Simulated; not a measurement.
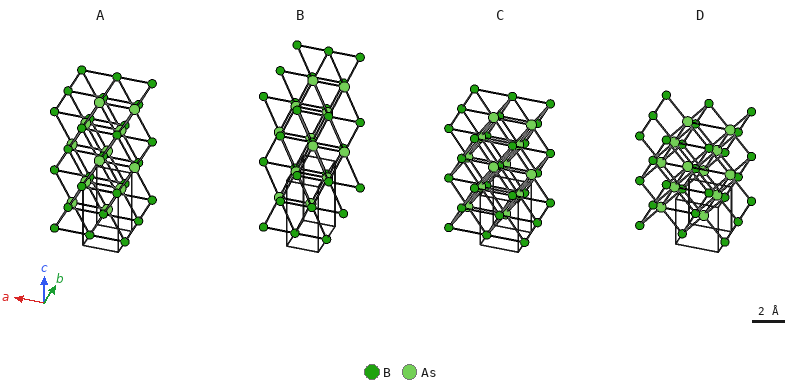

4 geometries from one relaxation of a crystal of BAs (a generated structure, set up in Pmmm), in shuffled order. A ball-and-stick model of the cell of the calculation, repeated 2 × 3 × 2 with one cell outlined, seen from a free direction.

The run lets cell and atoms move.

All numbers below come from Kohn-Sham DFT of a periodic cell, PBEsol0, built-in PAW. (plane-wave cutoff 420 eV; k-point mesh 6 × 4 × 3; occupations fermi-dirac; smearing width 0.05 eV; no spin polarisation; cell and atoms relaxed; force threshold 0.01 eV/Å; at most 40 steps)

Order the frames from highest to lowest energy.

Answer. B, A, C, D. They are steps 0, 4, 7, 19, at +1129 meV per atom, +475 meV per atom, +243 meV per atom relative to the last. The energy falls by 1129 meV per atom in 16 accepted moves (19 points after the start). All forces vanish by symmetry, so only the cell relaxes. The pressure goes from 4.13 to 0.01 GPa. The line search rejected the trial step at point 11 of the run, counted from 0. The SCF was repeated twice at an unchanged geometry on a basis and grid sized afresh for the cell, which shifted the energy by 32.7 meV per atom at most. No atom moves by more than 0.005 Å relative to the cell. The drawn cell changes as follows: a 2.128 → 2.869 Å (+34.8 %), b 3.174 → 2.513 Å (−20.8 %), c 4.951 → 3.394 Å (−31.5 %); the volume changes by −26.8 %. Some distances before and after: B–B 2.128 → 2.869 Å, As–As 2.128 → 2.869 Å, As–As 3.174 → 2.513 Å, B–B 3.174 → 2.513 Å. The space group stays Pmmm (No. 47). Cost: 2.1 min on 1 × NVIDIA H100 80GB HBM3 with 2 threads of AMD EPYC 7R13 Processor (Zen 3), with other jobs on the host, peak memory 1.7 GiB.

Limits of the set-up: the k-point mesh may be coarse for a cell with partly filled bands.
